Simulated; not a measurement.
# MnSb: density-of-states calculation (part 1 of 2)

MnSb (P1, 8 atoms in the cell), computed with DFT with PBE, PAW plane waves, U = 4.34 eV, J = 0.58 eV on Mn d, spin-polarised.

The structure is a deliberately distorted cell. It belongs to a series of runs on one base structure; here: another self-consistent electronic state. Figures and captions count atoms from 1; the log counts them from 0 in places.

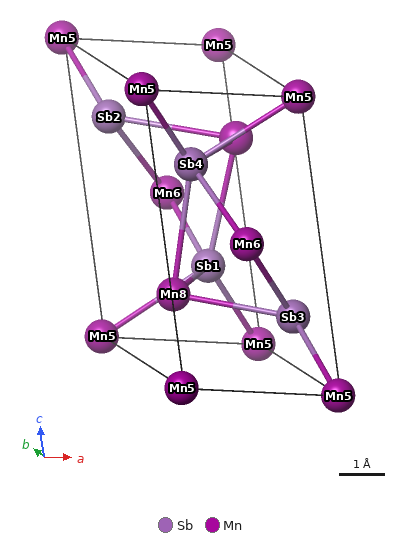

Fig. 1: The structure (ball-and-stick view of the cell of the calculation, set on other vectors, seen slightly off an axis; atoms are numbered from 1 in the order of the input).

## Key numbers

```csv
quantity,value
outcome,converged
space group (tolerance 0.01 Å),P1 (1)
electrons treated,120
free energy,−41525.5487 eV
Fermi energy,12.811 eV
net moment of the cell,7.50 μB
integrated absolute moment,17.66 μB
pressure,12.68 GPa
electronic character,metal
largest force (length of the vector),2.844 eV/Å
hardware,"1 thread of Intel Xeon (Sapphire Rapids), 64 GiB of memory available, shared host"
wall time,75 s
peak memory,0.89 GiB
```

## Notes

This electronic state lies 45 meV per atom above the lowest one found. The cell is under a pressure of 12.7 GPa at this level, so it is not at its equilibrium volume.

## Input file
```yaml
crystal:
  lattice:
    - [1.881369, 3.6264, -5.828533]
    - [-2.022101, 3.483926, -0.137965]
    - [2.249015, 3.391209, 5.814392]
  atoms:
    - { symbol: Sb, position: [0.066378, 0.311812, 0.2935], spin: 0.0 }
    - { symbol: Sb, position: [0.539619, 0.356883, 0.782488], spin: 0.0 }
    - { symbol: Sb, position: [0.491503, 0.617332, 0.215751], spin: 0.0 }
    - { symbol: Sb, position: [0.960318, 0.689885, 0.717616], spin: 0.0 }
    - { symbol: Mn, position: [0.998539, 0.019859, 0.002291], spin: 4.5 }
    - { symbol: Mn, position: [0.495432, 0.978944, 0.496906], spin: 4.5 }
    - { symbol: Mn, position: [0.261389, 0.962039, 0.77405], spin: 4.5 }
    - { symbol: Mn, position: [0.736324, 0.017776, 0.235305], spin: -4.5 }
kpoints:
  mp_grid: { grid: [3, 5, 3], shift: [0.5, 0.5, 0.0] }
magnetization:
  spin_polarized: true
scf:
  occupations: { method: fermi_dirac }
  lower_state_search: "off"
  max_iter: 200
hamiltonian:
  pseudopotentials: { kind: paw }
  xc: pbe
  hubbard:
    projectors: all-electron-ortho-atomic
    sites: [{ species: Mn, l: d, u: 4.34, j: 0.58 }]
basis:
  ecutwfc: 420
  fft_grid_basis: typed
output:
  forces: true
  stress: true
  eigenvalues: true
  populations: true
  elf: true
  write_potential: true
  volumetric_format: npy
  dos:
    e_range: [-12, 8]
    de: 0.05
    projected: { site_lists: { Mn: [Mn], Sb: [Sb] } }
  write_density: true
checkpoint:
  read: saved_state
```

Command:
```bash
dft run input.yaml --threads 1 --pin off --max-ram 2560MiB --backend cpu --events-out ev --progress --plain --runs-dir out
```

## What the program printed
```
Warning: checkpoint.read: basis.xc_grid differs: saved 1, current 2 (points along each axis for each point of the dense box; where the key is left out runs that use forces, runs that use the stress, dielectric runs by a finite field, finite-displacement phonons, runs of phonons.displacement_patterns under a GGA or a meta-GGA, phonons by method: dfpt, dielectric runs by the response, runs on support functions, runs on PAW files under a meta-GGA or a hybrid on one, runs at kind: all_electron or under a hybrid on a GGA, runs under a text's formulas of a gradient, and runs on PAW files that evaluate rPW86 or Becke's exchange or LYP's correlation can take a finer level, which can go by the root key accuracy; a number is taken as typed: the saved number, typed, holds this deck to the state's level, where the deck is accepted there); the SCF iterates at this deck's level from the saved density; a trajectory continued from that state goes on on another energy surface; basis.xc_grid: 1, typed and accepted, keeps it on the saved one
Sb: projections on atomic orbitals take those of the free atom [Kr] 4d10 5s2 5p3, of charge +0.00 (hamiltonian.pseudopotentials.projection_atoms); the dataset's partial waves leave at most 3.6e-6 of an orbital's norm unspanned inside its sphere
Mn: projections on atomic orbitals take those of the free atom [Ne] 3s2 3p6 3d5 4s2, of charge +0.00 (hamiltonian.pseudopotentials.projection_atoms); the dataset's partial waves leave at most 9.0e-7 of an orbital's norm unspanned inside its sphere
Engine: dft, x86_64-unknown-linux-gnu
Pseudopotentials: kind: paw
Pseudopotential: Sb, paw, valence charge 15, recommended cutoff 420 eV (normal), Sb.paw
Pseudopotential: Mn, paw, valence charge 15, recommended cutoff 420 eV (normal), Mn.paw
Functional definition: PBE
  parameter kappa = 0.804
  parameter beta = 0.06672455060314922
  exchange = pbe_x(kappa = kappa, mu = beta*pi^2/3)
  correlation = pbe_c(beta = beta)
Crystal: 8 atoms, lattice volume = 166.140 Å³
Basis set: ecut = 420 eV, 3237 PW (Γ), exchange–correlation on 96×54×96 points (8 copies of the dense FFT grid, shifted against one another)
Bands: 83, of which v1, the nominal top of the filled ones, is band 60 counted from 1 (59 counted from 0)
Symmetry: 1 space group operations
Space group: P1 (ITA 1), of the structure as read, at distance tolerance 5.5e-5 Å
Magnetic group: BNS 1.1 (UNI 1), of the structure as read, at distance tolerance 5.5e-5 Å
k-points: 23 of 45 (time reversal used)
Non-local potential: Sb, projectors of the file, l = 0: 2, l = 1: 2, l = 2: 2, l = 3: 2
Non-local potential: Mn, projectors of the file, l = 0: 3, l = 1: 2, l = 2: 3, l = 3: 1
PAW form: soft (Blöchl's): semilocal exchange-correlation on the pseudo side does not see the compensation charge
PAW one-centre angular grid: Sb, 590 points (default); XC on 64 Gauss nodes
PAW one-centre angular grid: Mn, 590 points (default); XC on 64 Gauss nodes
Initial density: read from a saved state, or passed on in memory by an earlier SCF of this step, an earlier step, the calling program or the single point that the run made first
Starting moments: Σ|m| = 18 μB on 4 of 8 sites; this step starts from the density that it was given
Initial wavefunctions: pseudopotential atomic-orbital guess
Functional: x = pbe(κ = 0.804, μ = 0.2195149727645171), c = pbe(β = 0.06672455060314922)
iter 1 solved again at ethr=1.69e-6 eV; its pass at ethr=3.10e-3 eV (dr2=2.03e-3 eV) is discarded
SCF iter   1: F=—  HF=-41525.400605 eV  |F-HF|=—  |Δ(HF+E_count)|=         —  Δρ=3.32e-3 (↑2.32e-3 ↓3.32e-3)  dr2=1.66e-3  dr2_m=9.26e-3  M=7.505 μB ∫|m|=17.629 μB  β_m=0.30  ethr=1.69e-6  ⟨swp⟩=3.1  Hψ=23984  notcnv=0
preconditioner: auto → Kerker (q_TF=auto, 2.584 Å⁻¹)  [metal: Δε(μ)=0.018 eV  Ē_g=9.015 eV  σ=0.100 eV  W_gap=0.05  n_scr=46 (ndim 8)  ℏωp=20.0 eV  f_vac=0.001  D(μ)=3.74/eV (n_scr^D=20)]
spin=Collinear: Kerker preconditioning applied to the charge; magnetization (m = ρ↑ − ρ↓) channel mixes plain (no charge-response kernel on spin).
SCF iter   2: F=—  HF=-41525.473001 eV  |F-HF|=—  |Δ(HF+E_count)|=   7.24e-2  Δρ=2.33e-3 (↑1.63e-3 ↓2.33e-3)  dr2=7.13e-4  dr2_m=4.55e-3  M=7.503 μB ∫|m|=17.630 μB  β_m=0.64  ethr=1.39e-6  ⟨swp⟩=2.0  Hψ=4941  notcnv=0
SCF iter   3: F=—  HF=-41525.548484 eV  |F-HF|=—  |Δ(HF+E_count)|=   7.55e-2  Δρ=3.76e-4 (↑3.76e-4 ↓2.38e-4)  dr2=4.74e-4  dr2_m=3.16e-5  M=7.499 μB ∫|m|=17.632 μB  β_m=0.53  ethr=5.94e-7  ⟨swp⟩=2.0  Hψ=7590  notcnv=0
SCF iter   4: F=—  HF=-41525.548676 eV  |F-HF|=—  |Δ(HF+E_count)|=   1.91e-4  Δρ=9.62e-5 (↑8.20e-5 ↓9.62e-5)  dr2=1.81e-5  dr2_m=8.03e-6  M=7.500 μB ∫|m|=17.634 μB  β_m=0.77  ethr=3.95e-7  ⟨swp⟩=2.0  Hψ=5412  notcnv=0
SCF iter   5: F=—  HF=-41525.548708 eV  |F-HF|=—  |Δ(HF+E_count)|=   3.26e-5  Δρ=4.27e-5 (↑4.27e-5 ↓4.15e-5)  dr2=9.02e-6  dr2_m=7.79e-7  M=7.500 μB ∫|m|=17.635 μB  β_m=0.77  ethr=1.51e-8  ⟨swp⟩=2.0  Hψ=6415  notcnv=0
SCF iter   6: F=—  HF=-41525.548708 eV  |F-HF|=—  |Δ(HF+E_count)|=   1.58e-7  Δρ=2.70e-5 (↑2.33e-5 ↓2.70e-5)  dr2=2.40e-6  dr2_m=3.19e-7  M=7.500 μB ∫|m|=17.635 μB  β_m=0.69  ethr=7.51e-9  ⟨swp⟩=2.0  Hψ=6408  notcnv=0
SCF iter   7: F=—  HF=-41525.548708 eV  |F-HF|=—  |Δ(HF+E_count)|=   8.30e-8  Δρ=7.97e-6 (↑7.97e-6 ↓6.39e-6)  dr2=2.11e-7  dr2_m=3.76e-8  M=7.500 μB ∫|m|=17.635 μB  β_m=0.85  ethr=2.00e-9  ⟨swp⟩=2.0  Hψ=6198  notcnv=0
SCF iter   8: F=—  HF=-41525.548709 eV  |F-HF|=—  |Δ(HF+E_count)|=   2.68e-7  Δρ=8.54e-6 (↑8.54e-6 ↓5.43e-6)  dr2=2.69e-7  dr2_m=9.82e-9  M=7.500 μB ∫|m|=17.636 μB  β_m=0.85  ethr=8.33e-11  ⟨swp⟩=9.7  Hψ=23800  notcnv=0
SCF iter   9: F=-41525.548709 eV  HF=-41525.548709 eV  |F-HF|=8.61e-9  |Δ(HF+E_count)|=   2.28e-8  Δρ=2.00e-6 (↑2.00e-6 ↓1.41e-6)  dr2=1.86e-8  dr2_m=1.70e-9  M=7.500 μB ∫|m|=17.636 μB  ethr=8.33e-11  ⟨swp⟩=6.0  Hψ=22126  notcnv=0
SCF 1 converged in 9 iterations: F = -41525.548709 eV  dr2 = 1.86e-8
  greatest PAW one-centre occupation: 1.003 electrons in one spin orbital (limit 2), on the Mn atom at site 7 (counted from 0), in its partial waves of l = 1
SCF converged after 9 iterations
Magnetization: 7.4997 μB (63.7498 up, 56.2502 down)
Absolute magnetization: 17.6558 μB (∫|ρ↑−ρ↓|, with the PAW one-centre terms)
Spin contamination: 5.2571 ħ² per cell (⟨S²⟩ above its minimum at these occupations)
Per-site moments (μB) at R_I (Å): [(-0.08628005032119349, 1.0559313838890563), (-0.11468439355038396, 1.050305767708931), (-0.032963271568076824, 0.9891049074906021), (-0.13883022087608196, 1.0917053452267038), (3.9267489934287547, 1.066452185316399), (3.88650532511821, 1.0559313838890563), (3.9392305154172185, 1.050305767708931), (-3.847636388715311, 0.9891049074906021)]
Free energy (F): -41525.548709 eV
Harris-Foulkes:  -41525.548709 eV  (|F-HF|=8.61e-9)
Internal energy: -41525.425658 eV  (E = F + TS)
E sigma→0 (E₀):  -41525.487183 eV
Entropy (-TS):   -0.123050 eV (-15.381 meV/atom)
Fermi energy:    12.811267 eV
--- Per-component energies (eV) ---
  E_band       = -1639.504268
  E_kinetic    = 2044.571017
  E_local      = -14656.754351  (includes V_loc(G=0)·N_el)
  E_nonlocal   = 2454.919536
  E_hartree    = 6363.281138
  E_xc         = -1006.102390
  E_vxc        = -964.057013  (∫ρ·V_xc dr)
  E_hubbard    = 4.987392  (on-site DFT+U / exact-exchange correction)
  E_vhub       = -31.660757  (the Hubbard potential's part of the band-sum identity)
  E_paw        = -23528.217879  (= ΣΔE_a)
  E_vpaw       = -3213.094949  (= ΣTr[D̂ρ^β])
  E_aug_tail   = -0.000045  (compensation charges beyond the density's cutoff)
  E_ewald      = -13202.110075
  E_smearing   = -0.123050  (= −TS)
  E_closure    = 0.000000  (closes the sum)
  Σ components = -41525.548709   (vs F -41525.548709, Δ=0.00e0)
--- DFT+U+J on-site energies (Liechtenstein; fll double counting; per corrected site; eV) ---
  site 4 (l=d): U=4.3400  J=0.5800  Tr N=5.5305  E_int=50.290378  E_dc=49.034757  E_U=1.255621
  site 5 (l=d): U=4.3400  J=0.5800  Tr N=5.5538  E_int=50.865914  E_dc=49.554097  E_U=1.311817
  site 6 (l=d): U=4.3400  J=0.5800  Tr N=5.5170  E_int=49.914003  E_dc=48.699668  E_U=1.214335
  site 7 (l=d): U=4.3400  J=0.5800  Tr N=5.5452  E_int=50.503448  E_dc=49.297829  E_U=1.205619
--- Forces (eV/Å), atoms counted from 1 ---
  atom   1  Sb    -0.94237339     0.35374858     1.18240778
  atom   2  Sb     0.90726431    -0.97657284    -0.38880889
  atom   3  Sb    -1.97372848     0.92970075     1.77325702
  atom   4  Sb     0.20264838    -1.03480837    -0.15762387
  atom   5  Mn     0.33954554    -0.12602525    -0.19189086
  atom   6  Mn     0.46635512     0.85094902    -0.72806472
  atom   7  Mn    -1.29008215     0.88799590    -0.05424065
  atom   8  Mn     2.29035063    -0.88499172    -1.43503207
  max |Σ_I F_I| component: 2.00e-5 eV/Å
--- Stress (GPa, compression-positive) ---
       12.638017      -1.727205      -4.418452
       -1.727206      12.940132       3.077777
       -4.418450       3.077774      12.469315
  P = ⅓ Tr σ = 12.6825 GPa (126.825 kbar)
--- Band table (eV; the first three rows and the last of 46) ---
```
